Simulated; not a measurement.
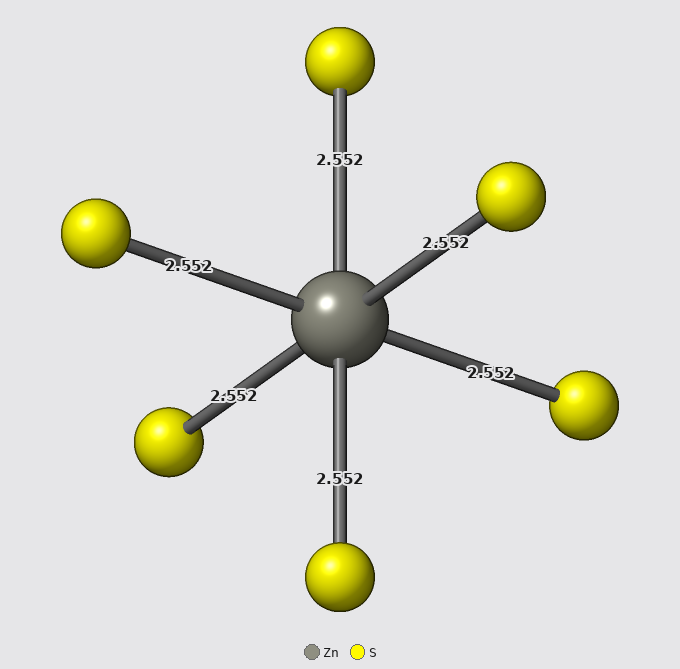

The surroundings of site Zn1 (at 0.000, 0.000, 0.000) in ZnS (Fm-3m, No. 225), with bond lengths in Å.

Origin of the cell: the end point of a relaxation with the program, DFT, PBE, plane waves, PAW; the starting structure was generated, so it need not be a known form of this composition.

```xyz
8
Lattice="5.1038 0.0000 0.0000 0.0000 5.1038 0.0000 0.0000 0.0000 5.1038" Properties=species:S:1:pos:R:3 pbc="T T T"
Zn    0.0000    0.0000    0.0000
S     2.5519    0.0000    0.0000
Zn    0.0000    2.5519    2.5519
S     2.5519    2.5519    2.5519
Zn    2.5519    0.0000    2.5519
S     0.0000    0.0000    2.5519
Zn    2.5519    2.5519    0.0000
S     0.0000    2.5519    0.0000
```

Bond valence s = exp((R0 − d)/b), R0 fitted to published crystal structures with b = 0.37 Å; R0 in Å: Zn2+–S 2.088.

> Calculate the bond-valence sum of Zn1 from the bonds drawn.

6 × 0.285 = 1.71 v.u., against a formal valence of 2: underbonded (bonds long for this ion) by 0.29.

> And over the whole structure?

```
site              x, y, z  formal valence  bond-valence sum  difference
 Zn1  0.000, 0.000, 0.000              +2              1.73       -0.27
  S1  0.500, 0.000, 0.000              −2              1.73       -0.27
```

These sums include all anions within 5 Å. The global instability index (root mean square of the differences over all atoms) is 0.27 v.u.: above 0.2, which by the usual rule of thumb marks a strained structure, or a parameter that doesn't suit the bond. Cells relaxed with PBE tend to have slightly long bonds, which would lower such sums; a cell held at other lengths needn't follow.

The PBE relaxation behind this (2 atoms in its input) took 3.1 s of wall time on 2 threads (processor not recorded). Command: `dft run input.yaml --threads 2 --pin off --max-ram 2211MiB --backend cpu --events-out ev --progress --plain --runs-dir out`. The program was a development build.
